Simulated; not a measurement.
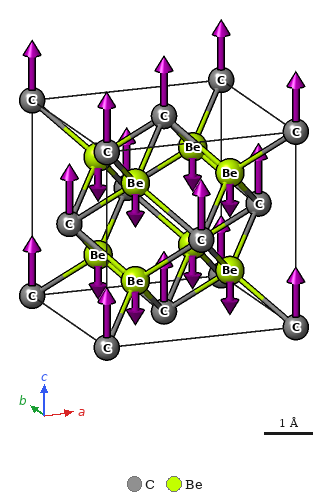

The lowest optical mode of solid Be2C (a generated structure) at a fixed volume, space group Fm-3m (No. 225), at the zone centre. The purple arrows give the relative displacements of the atoms. Style: ball-and-stick. Shown: the conventional cell (4 times the calculation's cell), slightly off an axis. Lengths and directions refer to the drawn axes.

Theory: DFT PBEsol, scalar-relativistic, plane waves, PAW.

Input
```yaml
crystal:
  lattice:
    - [0.0, 2.1554, 2.1554]
    - [2.1554, 0.0, 2.1554]
    - [2.1554, 2.1554, 0.0]
  atoms:
    - { symbol: C, position: [0.0, 0.0, 0.0] }
    - { symbol: Be, position: [0.25, 0.25, 0.25] }
    - { symbol: Be, position: [0.75, 0.75, 0.75] }
basis:
  ecutwfc: 420
kpoints:
  mp_grid: { grid: [12, 12, 12] }
hamiltonian:
  xc: pbesol
scf:
  occupations: { method: fixed }
output:
  eigenvalues: true
phonons:
  method: dfpt
  dielectric: true
  rigid_motions: translations
  eigenvectors: true
```

Command:
```bash
dft run input.yaml --threads 1 --pin off --max-ram 1228MiB --backend cpu --events-out ev --progress --plain --runs-dir out
```

Frequencies are those without the non-analytic (LO–TO) term.

Q: Is this crystal at a minimum with respect to the drawn distortion?

A: Yes: this softest mode has a real frequency, and so have all others here. That speaks for this wave vector alone: the rest of the zone wasn't checked in this run. This is the T₁u mode (triply degenerate; one member of the set is drawn) at 81.1 meV, the lowest optical level, infrared-active by symmetry. The C sublattice moves against the Be sublattice, along c; the kinetic energy is shared as C 60 %, Be 40 %. Its infrared intensity is 90 (D/Å)²/amu for the set. The value is the transverse one; the longitudinal partner lies at 940 cm⁻¹.

The PBEsol phonon run behind this took 64 s (wall time) on one thread (processor not recorded). The program was a development build.
